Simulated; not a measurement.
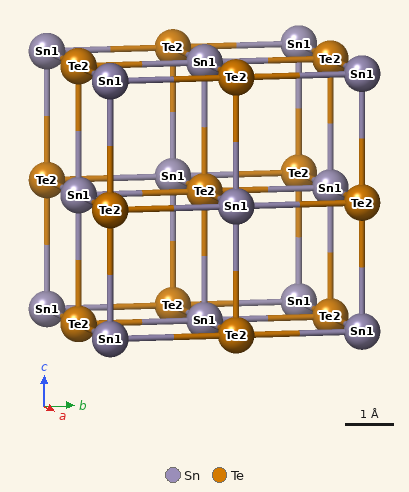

**Figure 1.** The input geometry of run A (ball-and-stick view of the cell 4 times as large as that of the calculation, set on its symmetry axes, seen slightly off an axis; atoms are numbered from 1 in the order of the input).

**SnTe: a changed input and its effect**

System: SnTe (Fm-3m, 2 atoms in the cell).
Method of run A: DFT, PBEsol, PAW with the program's default frozen-core files, scalar-relativistic, no spin polarisation.

Its volume is 0.64 times that of the source entry. Text and figures count atoms from 1; the logs count them from 0 in places.

## The input, run A
```yaml
crystal:
  lattice:
    - [0.0, 2.7088480152, 2.7088480152]
    - [2.7088480152, 0.0, 2.7088480152]
    - [2.7088480152, 2.7088480152, 0.0]
  atoms:
    - { symbol: Sn, position: [0.0, 0.0, 0.0] }
    - { symbol: Te, position: [0.5, 0.5, 0.5] }
kpoints:
  mp_grid: { grid: [11, 11, 11] }
scf:
  occupations: { method: fermi_dirac, width: 0.08 }
hamiltonian:
  xc: pbesol
  pseudopotentials: { kind: paw }
output:
  forces: true
  stress: true
  eigenvalues: true
  populations: true
```

Command:
```bash
dft run input.yaml --threads 1 --pin off --max-ram 2048MiB --backend cpu --events-out ev --progress --plain --runs-dir out
```

Hardware: 1 thread of Intel Xeon (Sapphire Rapids), 64 GiB of memory available, shared host.

## Output, shortened to warnings, some set-up lines, iterations and results (run A)
```
Basis set: ecut = 420 eV, 749 PW (Γ), exchange–correlation on 54×54×54 points (8 copies of the dense FFT grid, shifted against one another)
Symmetry: 48 space group operations
k-points: 56 of 1331
Initial density: superposition of atomic densities (neutral atoms: chi_scale 0, normalization atom), corrected by the library's trained network
[...]
SCF iter   1: F=—  HF=-12849.233198 eV  |F-HF|=—  |Δ(HF+E_count)|=         —  Δρ=3.27e-3  dr2=2.65e-3  ethr=1.77e-3  ⟨swp⟩=5.5  Hψ=5255  notcnv=0
SCF iter   2: F=—  HF=-12849.231318 eV  |F-HF|=—  |Δ(HF+E_count)|=   1.88e-3  Δρ=2.32e-3  dr2=1.31e-3  ethr=8.83e-6  ⟨swp⟩=2.3  Hψ=2100  notcnv=0
SCF iter   3: F=—  HF=-12849.231172 eV  |F-HF|=—  |Δ(HF+E_count)|=   1.45e-4  Δρ=9.93e-4  dr2=3.21e-4  ethr=4.37e-6  ⟨swp⟩=2.0  Hψ=1811  notcnv=0
SCF iter   4: F=—  HF=-12849.231045 eV  |F-HF|=—  |Δ(HF+E_count)|=   1.28e-4  Δρ=8.33e-4  dr2=1.90e-4  ethr=1.07e-6  ⟨swp⟩=1.0  Hψ=1064  notcnv=0
SCF iter   5: F=—  HF=-12849.230938 eV  |F-HF|=—  |Δ(HF+E_count)|=   1.07e-4  Δρ=2.75e-4  dr2=1.97e-5  ethr=6.32e-7  ⟨swp⟩=2.0  Hψ=1909  notcnv=0
SCF iter   6: F=—  HF=-12849.230930 eV  |F-HF|=—  |Δ(HF+E_count)|=   7.69e-6  Δρ=1.88e-4  dr2=8.90e-6  ethr=6.55e-8  ⟨swp⟩=2.0  Hψ=1840  notcnv=0
SCF iter   7: F=—  HF=-12849.230924 eV  |F-HF|=—  |Δ(HF+E_count)|=   6.00e-6  Δρ=7.88e-5  dr2=1.64e-6  ethr=2.97e-8  ⟨swp⟩=2.0  Hψ=1624  notcnv=0
SCF iter   8: F=-12849.230923 eV  HF=-12849.230923 eV  |F-HF|=8.58e-8  |Δ(HF+E_count)|=   1.21e-6  Δρ=1.56e-5  dr2=6.00e-8  ethr=3.33e-10  ⟨swp⟩=3.1  Hψ=4618  notcnv=0
SCF 1 converged in 8 iterations: F = -12849.230923 eV  dr2 = 6.00e-8
SCF converged after 8 iterations
Free energy (F): -12849.230923 eV
Harris-Foulkes:  -12849.230923 eV  (|F-HF|=8.58e-8)
Internal energy: -12849.215574 eV  (E = F + TS)
E sigma→0 (E₀):  -12849.223248 eV
Entropy (-TS):   -0.015349 eV (-7.675 meV/atom)
Fermi energy:    18.061743 eV
--- Per-component energies (eV) ---
  E_band       = -143.010642
  E_kinetic    = 385.145935
  E_local      = -1423.941157  (includes V_loc(G=0)·N_el)
  E_nonlocal   = -336.673707
  E_hartree    = 1089.432928
  E_xc         = -511.164542
  E_vxc        = -212.205093  (∫ρ·V_xc dr)
  E_paw        = -8649.832465  (= ΣΔE_a)
  E_vpaw       = -734.217401  (= ΣTr[D̂ρ^β])
  E_aug_tail   = -0.000214  (compensation charges beyond the density's cutoff)
  E_ewald      = -3402.842008
  E_core_change = 0.659655  (= ΣΔE_core)
  E_smearing   = -0.015349  (= −TS)
  E_closure    = -0.000000  (closes the sum)
  Σ components = -12849.230923   (vs F -12849.230923, Δ=0.00e0)
--- Forces (eV/Å), atoms counted from 1 ---
  atom   1  Sn    -0.00000000     0.00000000     0.00000000
  atom   2  Te     0.00000000     0.00000000    -0.00000000
  max |Σ_I F_I| component: 2.92e-29 eV/Å
--- Stress (GPa, compression-positive) ---
       56.263067      -0.000000      -0.000000
        0.000000      56.263067       0.000000
       -0.000000       0.000000      56.263067
  P = ⅓ Tr σ = 56.2631 GPa (562.631 kbar)
--- Löwdin populations: 2 sites ---
  site symbol       q [e]
     0     Sn     14.1889
     1     Te     15.6754
  spilling = 0.004526 (of n_electrons = 30.000000)
```

For run B the input was changed thus:
```diff
-  occupations: { method: fermi_dirac, width: 0.08 }
+  occupations: { method: tetrahedron }
+  dispersion: d3bj
```

What does this change do to the results?

The total energies belong to different models, so their difference says nothing on which is more stable or more accurate. The pressure goes from 56.26 to 51.62 GPa. The SCF takes 9 iterations against 8.

## Output, shortened to warnings, some set-up lines, iterations and results (run B)
```
Warning: output.forces, output.stress, relax.cell or npt_langevin: where a Kohn–Sham band that disperses or a degenerate level is filled in part under the method tetrahedron, the forces or the stress that this run publishes need not agree with its energy (scf.occupations.method in the input reference, under Limitations); prefer a smearing scheme for the forces or the stress
Basis set: ecut = 420 eV, 749 PW (Γ), exchange–correlation on 54×54×54 points (8 copies of the dense FFT grid, shifted against one another)
Symmetry: 48 space group operations
k-points: 56 of 1331
Initial density: superposition of atomic densities (neutral atoms: chi_scale 0, normalization atom), corrected by the library's trained network
[...]
SCF iter   1: F=—  HF=-12850.469424 eV  |F-HF|=—  |Δ(HF+E_count)|=         —  Δρ=3.63e-3  dr2=3.40e-3  ethr=1.77e-3  ⟨swp⟩=6.1  Hψ=5526  notcnv=0
SCF iter   2: F=—  HF=-12850.467562 eV  |F-HF|=—  |Δ(HF+E_count)|=   1.86e-3  Δρ=2.57e-3  dr2=1.67e-3  ethr=1.13e-5  ⟨swp⟩=2.1  Hψ=2206  notcnv=0
SCF iter   3: F=—  HF=-12850.467298 eV  |F-HF|=—  |Δ(HF+E_count)|=   2.64e-4  Δρ=1.04e-3  dr2=3.59e-4  ethr=5.57e-6  ⟨swp⟩=2.0  Hψ=2128  notcnv=0
SCF iter   4: F=—  HF=-12850.467171 eV  |F-HF|=—  |Δ(HF+E_count)|=   1.27e-4  Δρ=8.00e-4  dr2=1.81e-4  ethr=1.20e-6  ⟨swp⟩=3.0  Hψ=1665  notcnv=0
SCF iter   5: F=—  HF=-12850.467210 eV  |F-HF|=—  |Δ(HF+E_count)|=   3.92e-5  Δρ=3.36e-4  dr2=2.87e-5  ethr=6.02e-7  ⟨swp⟩=3.0  Hψ=2312  notcnv=0
SCF iter   6: F=—  HF=-12850.467171 eV  |F-HF|=—  |Δ(HF+E_count)|=   3.88e-5  Δρ=1.57e-4  dr2=6.21e-6  ethr=9.58e-8  ⟨swp⟩=2.0  Hψ=2128  notcnv=0
SCF iter   7: F=—  HF=-12850.467161 eV  |F-HF|=—  |Δ(HF+E_count)|=   1.01e-5  Δρ=7.66e-5  dr2=1.51e-6  ethr=2.07e-8  ⟨swp⟩=2.0  Hψ=1848  notcnv=0
SCF iter   8: F=—  HF=-12850.467157 eV  |F-HF|=—  |Δ(HF+E_count)|=   4.30e-6  Δρ=2.68e-5  dr2=1.97e-7  ethr=5.03e-9  ⟨swp⟩=2.0  Hψ=2128  notcnv=0
SCF iter   9: F=-12850.467155 eV  HF=-12850.467155 eV  |F-HF|=2.64e-9  |Δ(HF+E_count)|=   1.78e-6  Δρ=2.63e-6  dr2=1.94e-9  ethr=3.33e-10  ⟨swp⟩=4.9  Hψ=3677  notcnv=0
SCF 1 converged in 9 iterations: F = -12850.467155 eV  dr2 = 1.94e-9
SCF converged after 9 iterations
Stability not checked: this state was not tested for a lower state beside it, because cold or Methfessel-Paxton smearing, or corrected tetrahedra, fill the levels in a way that the test cannot read (fill_not_monotonic; see scf.lower_state_search)
Free energy (F): -12850.467155 eV
Harris-Foulkes:  -12850.467155 eV  (|F-HF|=2.64e-9)
Internal energy: -12850.467147 eV  (E = F + TS)
E sigma→0 (E₀):  -12850.467155 eV
Entropy (-TS):   -0.000008 eV (-0.004 meV/atom)
Fermi energy:    18.136191 eV
--- Per-component energies (eV) ---
  E_band       = -142.786568
  E_kinetic    = 385.215077
  E_local      = -1424.232952  (includes V_loc(G=0)·N_el)
  E_nonlocal   = -336.701388
  E_hartree    = 1089.578314
  E_xc         = -511.279824
  E_vxc        = -212.333009  (∫ρ·V_xc dr)
  E_paw        = -8649.629841  (= ΣΔE_a)
  E_vpaw       = -733.893398  (= ΣTr[D̂ρ^β])
  E_aug_tail   = -0.000214  (compensation charges beyond the density's cutoff)
  E_ewald      = -3402.842008
  E_disp       = -1.233965  (pairwise vdW)
  E_core_change = 0.659655  (= ΣΔE_core)
  E_smearing   = -0.000008  (= −TS)
  E_closure    = 0.000000  (closes the sum)
  Σ components = -12850.467155   (vs F -12850.467155, Δ=0.00e0)
--- Forces (eV/Å), atoms counted from 1 ---
  atom   1  Sn    -0.00000000     0.00000000     0.00000000
  atom   2  Te     0.00000000    -0.00000000     0.00000000
  max |Σ_I F_I| component: 9.14e-30 eV/Å
--- Stress (GPa, compression-positive) ---
       51.620733       0.000000      -0.000000
       -0.000000      51.620733       0.000000
        0.000000      -0.000000      51.620733
  P = ⅓ Tr σ = 51.6207 GPa (516.207 kbar)
--- Löwdin populations: 2 sites ---
  site symbol       q [e]
     0     Sn     14.1874
     1     Te     15.6791
  spilling = 0.004450 (of n_electrons = 30.000000)
```

## The two runs side by side

| quantity | run A | run B |
| --- | --- | --- |
| outcome | converged | converged |
| free energy per atom (eV) | −6424.6155 | −6425.2336 |
| energy per atom, smearing taken to zero (eV) | −6424.6116 | −6425.2336 |
| pressure (GPa) | 56.26 | 51.62 |
| largest force (eV/Å) | 0.000 | 0.000 |
| SCF iterations | 8 | 9 |
| irreducible k-points | 56 | 56 |
| plane waves at Γ | 749 | 749 |
| wall time (shared host) | 2.5 s | 2.4 s |

For run A: The cell is under a pressure of 56 GPa at this level, so it is not at its volume of zero pressure. For run B: Warnings: forces and stress from tetrahedron occupations may miss the slope of the energy. The cell is under a pressure of 52 GPa at this level, so it is not at its volume of zero pressure.
